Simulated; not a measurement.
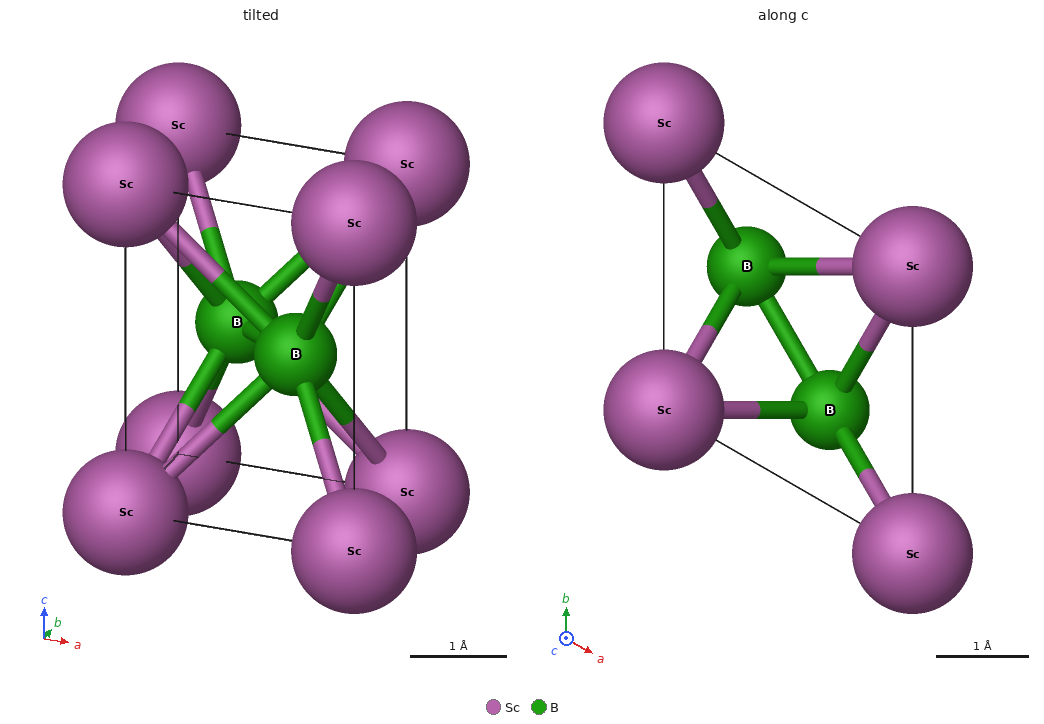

Ball-and-stick representation of a periodic structure, projected slightly off an axis and along the c axis. Thin lines show the conventional unit cell, with boundary atoms drawn in all their periodic places.

ScB2, AlB₂ type, space group P6/mmm (No. 191), a = 3.144 Å, b = 3.144 Å, c = 3.520 Å, α = 90.00°, β = 90.00°, γ = 120.00°. Its origin is a structure type known for this compound. Earlier steps of the study, as a rule a relaxation of our own, may have changed the cell and positions, so they can lie some per cent off the listed ones. A calculation with the program used it as input.

This one geometry was computed with an electronic-structure code (DFT, plane waves, PAW) at five levels of theory: LDA, PBE, PBE with spin-orbit coupling, PBEsol and r2SCAN.

Question: Which level gives the highest pressure at this volume, and what does that say about its equilibrium volume?

Answer: Highest: PBE (0.0 GPa), PBE with spin-orbit coupling (0.0 GPa) and r2SCAN (0.1 GPa), which points to the largest equilibrium volume. Lowest, with the smallest volume: LDA (-9.1 GPa). Levels within 0.5 GPa of each other can't be told apart.

Question: How does the band gap change with the level of theory?

Answer: All levels give a metal.

Question: Collect the results in a table.

Answer:
| level | cutoff (eV) | k-mesh of the run's cell | gap (eV) | pressure (GPa) |
| --- | --- | --- | --- | --- |
| LDA | 420 | 12×12×10 | metal | -9.1 |
| PBE | 420 | 12×12×10 | metal | 0.0 |
| PBE with spin-orbit coupling | 420 | 12×12×10 | metal | 0.0 |
| PBEsol | 420 | 12×12×10 | metal | -4.1 |
| r2SCAN | 500 | 12×12×10 | metal | 0.1 |

Gaps are taken on the k-mesh, the band path or extra points of each run.

Wall-clock times with 3 atoms in the input: LDA single point, 1.8 s; PBEsol single point, 1.8 s; r2SCAN single point, 4.2 s; PBE single point with spin-orbit coupling, 12 s; PBE single point, 14 s. They ran on 2 threads of Arm Neoverse V1. Launch command: `dft run input.yaml --threads 2 --pin off --max-ram 2662MiB --backend cpu --events-out ev --progress --plain --runs-dir out`. This isn't a like-for-like benchmark. The hosts were shared, and the program was a development build.
